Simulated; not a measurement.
CoSn3: single-point calculation (part 2 of 2)

CoSn3 (Fm-3m, 4 atoms in the cell); DFT r2SCAN, scalar-relativistic, plane waves, PAW, spin-polarised; cutoff 500 eV, 10×10×10 k-mesh, Gaussian smearing of 0.1 eV, collinear spins. The structure was built on a prototype by a generator; it need not be a known phase.

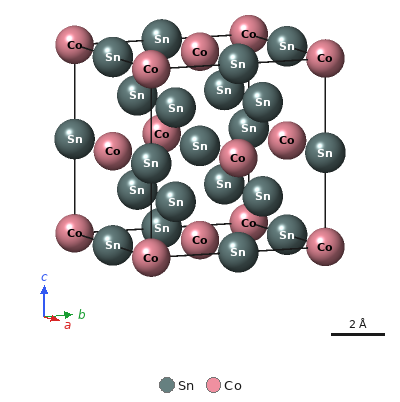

*The structure as given in the input (spheres-only view of the cell 4 times as large as that of the calculation, set on its symmetry axes, seen slightly off an axis). An atom can appear more than once, as a periodic image.*

```
this state was not tested for a lower state beside it, because the mixer in use, unlike msr1, does not test its closes by its own steps (another_mixer; see scf.mixing.algorithm and scf.lower_state_search)
SCF converged after 25 iterations
Magnetization: 1.4918 μB (30.2459 up, 28.7541 down)
Absolute magnetization: 2.3507 μB (∫|ρ↑−ρ↓|, with the PAW one-centre terms)
Spin contamination: 0.3542 ħ² per cell (⟨S²⟩ above its minimum at these occupations)
Per-site moments (μB) at R_I (Å): [(-0.06331692906192248, 1.2864147917194657), (-0.0633169290619225, 1.2864147917194655), (0.013150451477883428, 1.2864147917194657), (1.8596047492640675, 1.2864147917194655)]
Free energy (F): -23244.750071 eV
Harris-Foulkes:  -23244.750070 eV  (|F-HF|=2.73e-8)
Internal energy: -23244.722897 eV  (E = F + TS)
E sigma→0 (E₀):  -23244.736484 eV
Entropy (-TS):   -0.027173 eV (-6.793 meV/atom)
Fermi energy:    11.567362 eV
--- Per-component energies (eV) ---
  E_band       = -617.552988
  E_kinetic    = 1005.839762
  E_local      = -6079.726836  (includes V_loc(G=0)·N_el)
  E_nonlocal   = 369.530101
  E_hartree    = 3098.394238
  E_xc         = -1277.800221
  E_vxc        = -537.980053  (∫ρ·V_xc dr)
  E_paw        = -14005.868689  (= ΣΔE_a)
  E_vpaw       = -1606.606661  (= ΣTr[D̂ρ^β])
  E_aug_tail   = 0.000035  (compensation charges beyond the density's cutoff)
  E_vtau       = 34.590196  (kinetic-family band-sum trace: ∫τ·v_τ [+ j·A + Jᵃ·Aᵃ] dr)
  E_ewald      = -6357.002040
  E_core_change = 1.910753  (= ΣΔE_core)
  E_smearing   = -0.027173  (= −TS)
  E_closure    = -0.000000  (closes the sum)
  Σ components = -23244.750071   (vs F -23244.750071, Δ=0.00e0)
--- Forces (eV/Å), atoms counted from 1 ---
  atom   1  Sn     0.00000000     0.00000000     0.00000000
  atom   2  Sn     0.00000000    -0.00000000     0.00000000
  atom   3  Sn     0.00000000     0.00000000    -0.00000000
  atom   4  Co    -0.00000000     0.00000000     0.00000000
  max |Σ_I F_I| component: 1.85e-17 eV/Å
--- Stress (GPa, compression-positive) ---
       -3.406746       0.000000       0.000000
        0.000000      -3.406746      -0.000000
        0.000000       0.000000      -3.406746
  P = ⅓ Tr σ = -3.4067 GPa (-34.067 kbar)
--- Band table (eV; the first three rows and the last of 94) ---
  k-point 0 ↑: bands = ["-88.0280", "-49.8877", "-49.8877", "-49.8877", "-10.8197", "-10.8197", "-10.8197", "-10.7923", "-10.7923", "-10.6260", "-10.6260", "-10.6260", "-10.5799", "-10.5799", "-10.5152", "-10.5152", "-10.5088", "-10.5088", "-10.5088", "-0.0670", "7.1019", "8.4028", "8.4028", "8.4028", "8.7631", "9.0506", "9.0506", "10.5375", "10.5375", "10.5375", "11.3828", "11.3828", "11.3828", "13.3703", "13.3703", "13.3703", "14.8233"]
  k-point 1 ↑: bands = ["-88.0280", "-49.8877", "-49.8877", "-49.8877", "-10.8223", "-10.8223", "-10.8206", "-10.7887", "-10.7887", "-10.6236", "-10.6236", "-10.6192", "-10.5799", "-10.5799", "-10.5207", "-10.5207", "-10.5151", "-10.5063", "-10.5063", "0.0258", "6.6896", "8.1542", "8.3940", "8.3940", "8.7632", "9.0071", "9.0071", "10.4408", "10.4408", "10.5200", "11.5173", "11.5173", "11.9426", "13.2436", "13.3254", "13.3254", "15.6281"]
  k-point 2 ↑: bands = ["-88.0280", "-49.8877", "-49.8877", "-49.8877", "-10.8290", "-10.8290", "-10.8212", "-10.7788", "-10.7788", "-10.6170", "-10.6170", "-10.6026", "-10.5802", "-10.5802", "-10.5320", "-10.5312", "-10.5312", "-10.5040", "-10.5040", "0.3026", "5.7230", "7.5169", "8.3453", "8.3453", "8.9434", "8.9434", "9.1943", "10.3194", "10.3194", "10.3836", "11.5065", "11.5065", "12.2421", "13.5781", "13.5781", "14.3802", "17.1398"]
  k-point 46 ↓: bands = ["-85.2339", "-47.1213", "-47.1212", "-47.1212", "-10.8526", "-10.8387", "-10.8211", "-10.7633", "-10.7430", "-10.6305", "-10.6163", "-10.6161", "-10.5968", "-10.5851", "-10.5622", "-10.5537", "-10.5426", "-10.5254", "-10.4926", "3.1826", "3.1830", "3.7647", "6.1727", "9.1633", "10.4597", "10.6854", "11.1569", "11.4192", "11.6288", "12.0418", "12.4958", "13.2976", "15.5883", "16.3468", "16.6574", "16.7983", "18.8356"]
--- Löwdin populations: 4 sites ---
  site symbol       q [e]    m [muB]
     0     Sn     14.1114    -0.1473
     1     Sn     14.1114    -0.1473
     2     Sn     14.0023     0.0205
     3     Co     16.4761     1.8438
  spilling = 0.005063 (of n_electrons = 59.000000)
```

File populations.tsv:
```
# site	symbol	l	j	q_up	q_dn
# orbitals = lowdin
# n_electrons = 59.000000
# spilling = 0.005063
0	Sn	0_5S	-	0.836600	0.822957
0	Sn	1_5P	-	1.148340	1.309227
0	Sn	2_4D	-	4.997153	4.997161
1	Sn	0_5S	-	0.836600	0.822957
1	Sn	1_5P	-	1.148340	1.309227
1	Sn	2_4D	-	4.997153	4.997161
2	Sn	0_5S	-	0.803168	0.834589
2	Sn	1_5P	-	1.212301	1.159708
2	Sn	2_4D	-	4.995904	4.996593
3	Co	0_3S	-	0.995718	0.996020
3	Co	0_4S	-	0.316749	0.318626
3	Co	1_3P	-	2.998708	2.998649
3	Co	2_3D	-	4.848765	3.002883
```

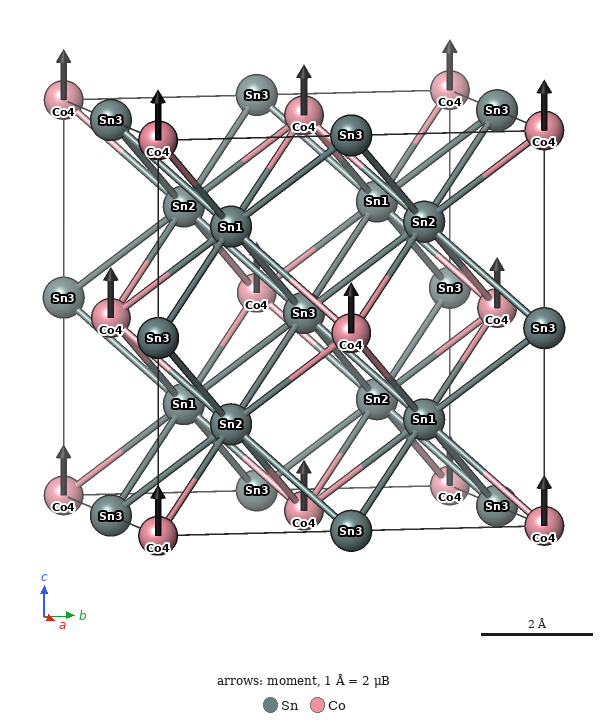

*Magnetic moments of the sites as black arrows (ball-and-stick view of the cell 4 times as large as that of the calculation, set on its symmetry axes, seen slightly off an axis; atoms are numbered from 1 in the order of the input); small moments hardly show. The run is collinear, so the axis drawn is arbitrary.*

Site moments: Co4 (1.86 μB); Sn1, Sn2 (−0.06 μB). They are counted near the atoms and needn't add up to the moment of the cell.

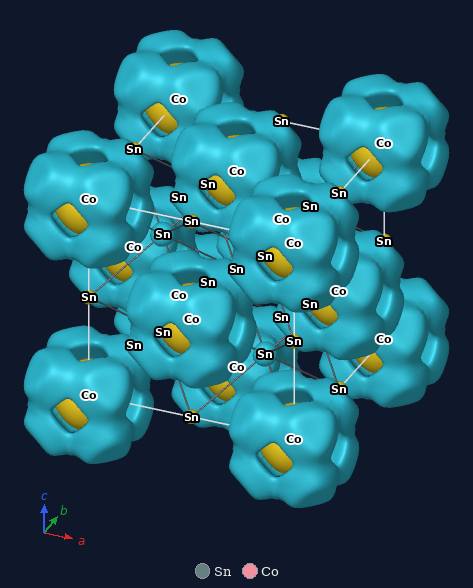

*Isosurfaces of the spin density (up minus down) at +0.008 (yellow) and −0.008 e/Å³ (cyan), seen at an oblique angle. Sticks mark near contacts. The outline is the cell set on symmetry axes.*

The cell of the calculation (4 atoms) carries 1.5 μB net. In a PAW calculation such maps are meaningful between the atoms, not at the nuclei.

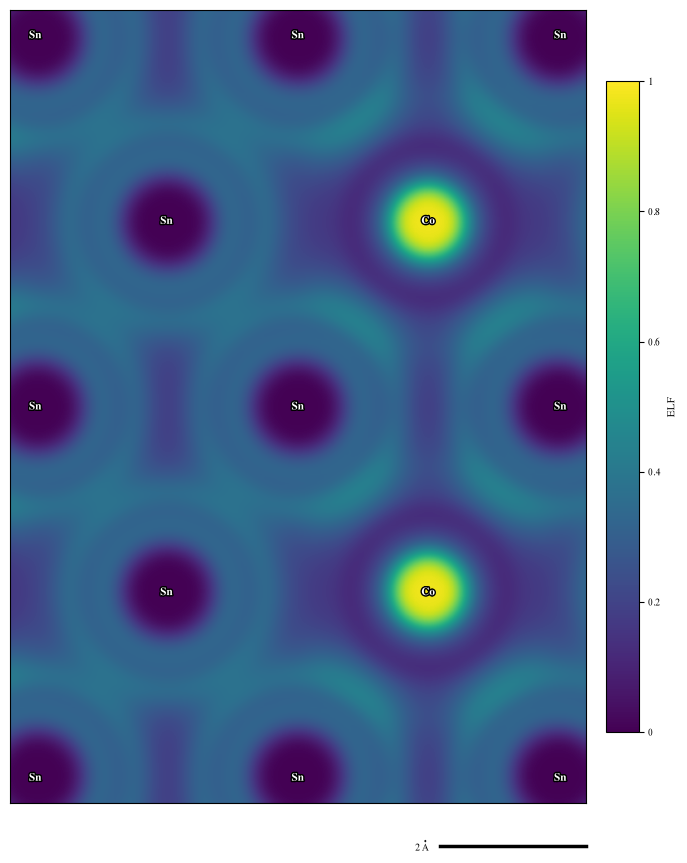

*ELF on the (011) plane of the conventional cell.*

Co–Sn (3.12 Å): the ELF is about 0.40 at the midpoint (metallic bonding. Sn–Sn (3.12 Å): the ELF is about 0.40 at the midpoint, as expected for metallic bonding. The strong features right at Co lie inside the PAW spheres (semicore, d or f shells) and say nothing about bonding.

This output came from the following input.

Input:
```yaml
crystal:
  lattice:
    - [0.0, 3.6010275214, 3.6010275214]
    - [3.6010275214, 0.0, 3.6010275214]
    - [3.6010275214, 3.6010275214, 0.0]
  atoms:
    - { symbol: Sn, position: [0.25, 0.25, 0.25] }
    - { symbol: Sn, position: [0.75, 0.75, 0.75] }
    - { symbol: Sn, position: [0.5, 0.5, 0.5] }
    - { symbol: Co, position: [0.0, 0.0, 0.0], spin: 2.0 }
basis:
  ecutwfc: 500
kpoints:
  mp_grid: { grid: [10, 10, 10] }
hamiltonian:
  xc: r2scan
scf:
  occupations: { method: gaussian, width: 0.1 }
  lower_state_search: "off"
output:
  forces: true
  stress: true
  eigenvalues: true
  populations: true
  write_density: true
  write_potential: true
  elf: true
  volumetric_format: npy
magnetization:
  spin_polarized: true
```

Launch command:
```bash
dft run input.yaml --threads 1 --pin off --max-ram 2560MiB --backend cpu --events-out ev --progress --plain --runs-dir out
```

Results in brief:

```tsv
quantity	value
outcome	converged
space group (tolerance 0.01 Å)	Fm-3m (225)
electrons treated	59
free energy	−23244.7501 eV
Fermi energy	11.567 eV
gap on the k-point mesh	none (metallic)
net moment of the cell	1.49 μB
integrated absolute moment	2.35 μB
pressure	−3.41 GPa
largest force (length of the vector)	under 0.001 eV/Å
hardware	1 thread of Intel Xeon @ 2.50GHz (Skylake/Cascade Lake), 189 GiB of memory available, shared host
wall time	3.3 min
peak memory	0.89 GiB
```

Remarks:

The electronic state found may not be the lowest one. Notes on the run: no lower state was ruled out.
